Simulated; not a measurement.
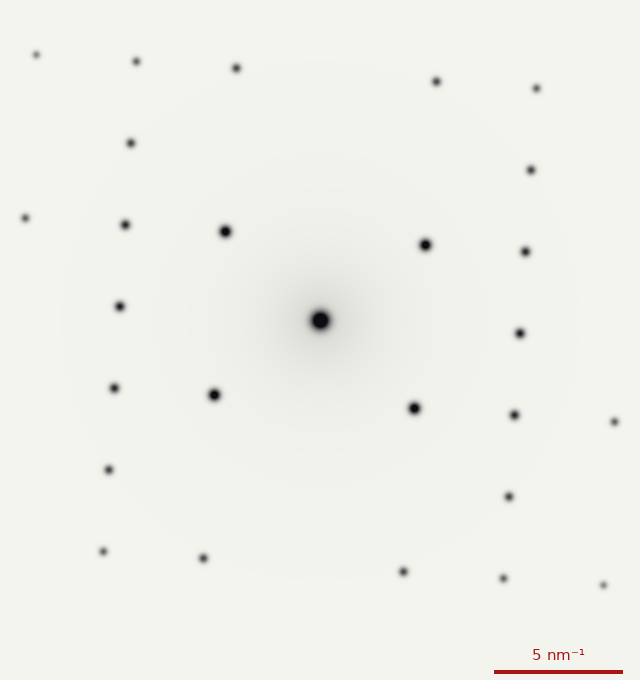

Kinematic zone-axis pattern, calculated for 100 keV electrons with B = 0.5 Å².

Phase: Co, space group Pm-3n (No. 223), a = 4.40 Å. Structure: the geometry relaxed with the program, DFT, PBE, plane waves (420 eV) with PAW, scalar-relativistic; the starting structure was generated, so it need not be a known form of this composition.

Measure the pattern against the scale bar and name the zone.

Answer. The spots form a rectangular net whose two shortest vectors correspond to d = 3.11 Å and 2.54 Å, 90.0° apart. They index as 0 1 -1 (itself too weak to see) and -1 1 1 (itself extinct), so the zone axis is [211] (or an equivalent direction of <211>).

Which reflections of this zone are missing, and why?

Answer. A glide plane extinguishes reflections such as 1 -1 -1, 1 -3 1, 1 1 -3; reflections such as 3 -5 -1 are allowed by the space group but vanish because the atoms sit on special positions; reflections such as 0 1 -1, 0 2 -2, 0 3 -3 are allowed by the space group alone, but for these atoms absent or too weak to see. In a thicker crystal double diffraction can put intensity into those places emptied by glide planes or screw axes that lie on the net of the visible spots, but never into those emptied by centring.

List the strongest reflections.

Answer. Strongest reflections with d > 0.86 Å, one of each family (|F|² from tabulated Gaussian fits of the electron scattering factors, times a small damping for the curvature of the Ewald sphere):

```json
{"hkl": "1 0 -2", "d (Å)": "1.967", "I (strongest = 100)": "100"}
{"hkl": "2 -2 -2", "d (Å)": "1.269", "I (strongest = 100)": "38"}
{"hkl": "2 -1 -3", "d (Å)": "1.175", "I (strongest = 100)": "31"}
{"hkl": "2 0 -4", "d (Å)": "0.983", "I (strongest = 100)": "19"}
{"hkl": "1 2 -4", "d (Å)": "0.960", "I (strongest = 100)": "17"}
```

Time and hardware: the PBE relaxation behind this (8 atoms in its input) took 34 s of wall time on 2 threads (processor not recorded). The program was a development build.
